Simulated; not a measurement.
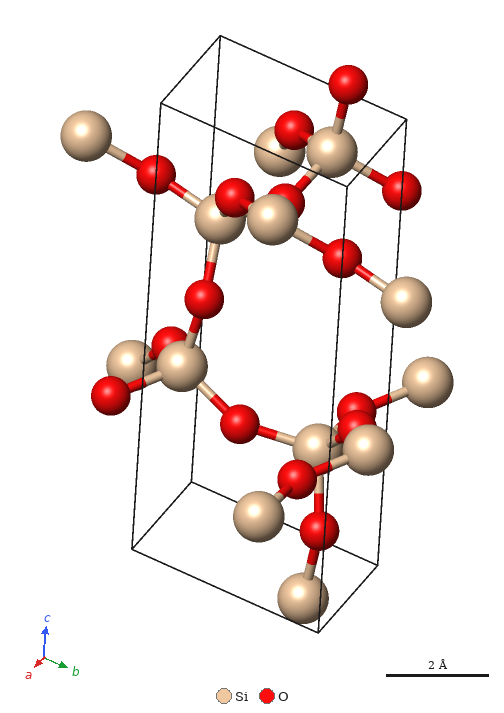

This ball-and-stick model is shown slightly off an axis. One simulation cell is framed, with atoms on its boundary repeated. Atoms of adjacent cells appear where they bond to atoms in the box.

The run was set up as follows:
```yaml
crystal:
  lattice:
    - [4.3696171351, -2.5719468842, 0.0021309916]
    - [4.3696171351, 2.5719468842, 0.0021309916]
    - [-2.8662866276, 0.0, 8.3518865282]
  atoms:
    - { symbol: Si, position: [0.6506109464, 0.0994124797, 0.375878934] }
    - { symbol: Si, position: [0.0994124797, 0.6506109464, 0.875878934] }
    - { symbol: Si, position: [0.2705675141, 0.7286841858, 0.2506760906] }
    - { symbol: Si, position: [0.7286841858, 0.2705675141, 0.7506760906] }
    - { symbol: O, position: [0.5044992634, 0.3787688446, 0.2764017965] }
    - { symbol: O, position: [0.8235754151, 0.948999839, 0.8032133605] }
    - { symbol: O, position: [0.220663554, 0.7482080634, 0.0635405979] }
    - { symbol: O, position: [0.7482080634, 0.220663554, 0.5635405979] }
    - { symbol: O, position: [0.4078799857, 0.9660219089, 0.3594882205] }
    - { symbol: O, position: [0.9660219089, 0.4078799857, 0.8594882205] }
    - { symbol: O, position: [0.948999839, 0.8235754151, 0.3032133605] }
    - { symbol: O, position: [0.3787688446, 0.5044992634, 0.7764017965] }
basis:
  ecutwfc: 420
kpoints:
  mp_grid: { grid: [6, 6, 4] }
hamiltonian:
  xc: pbe
scf:
  occupations: { method: fixed }
output:
  eigenvalues: true
phonons:
  method: dfpt
  dielectric: true
  rigid_motions: translations
  qmesh: [2, 2, 1]
  temperatures: { t_max: 1000, t_step: 100 }
  qpath:
    path:
      - [[0.0, 0.0, 0.0], [-0.34678054, 0.34678054, 0.0]]
      - [[-0.65321946, -0.34678054, 0.0], [-0.5, -0.5, 0.0], [0.0, 0.0, 0.0], [-0.5, -0.5, 0.5], [-0.68426778, -0.31573222, 0.5]]
      - [[-0.31573222, 0.31573222, 0.5], [0.0, 0.0, 0.5], [0.0, 0.0, 0.0]]
      - [[-0.5, 0.0, 0.5], [0.0, 0.0, 0.0], [-0.5, 0.0, 0.0]]
    npoints: 8
```
Run as:
```sh
dft run input.yaml --threads 4 --pin off --max-ram 8192MiB --backend cpu --events-out ev --progress --plain --runs-dir out
```

Theory: DFT PBE, scalar-relativistic, plane waves, PAW. Numerical settings: a plane-wave cutoff of 420 eV, 6×6×4 k-mesh, no spin polarisation.

What is the band gap, if any?

Answer. An insulator at this level, with a gap of 5.57 eV on the k-mesh (the true edges may lie between mesh points, so the gap can be somewhat smaller).

Estimate ε∞.

Answer. ε∞ averages 2.2.

The model was built from a structure type filled with these elements by a generator (whether the compound takes this form wasn't checked). Earlier steps of the study may have refined or changed the cell and positions. A calculation with the program used it as input.

Time and hardware: the PBE phonon run behind this needed 24 min of wall time on 4 threads of Arm Neoverse V1, with a peak memory of 2.7 GiB. The host was shared with other jobs. The program was a development build.
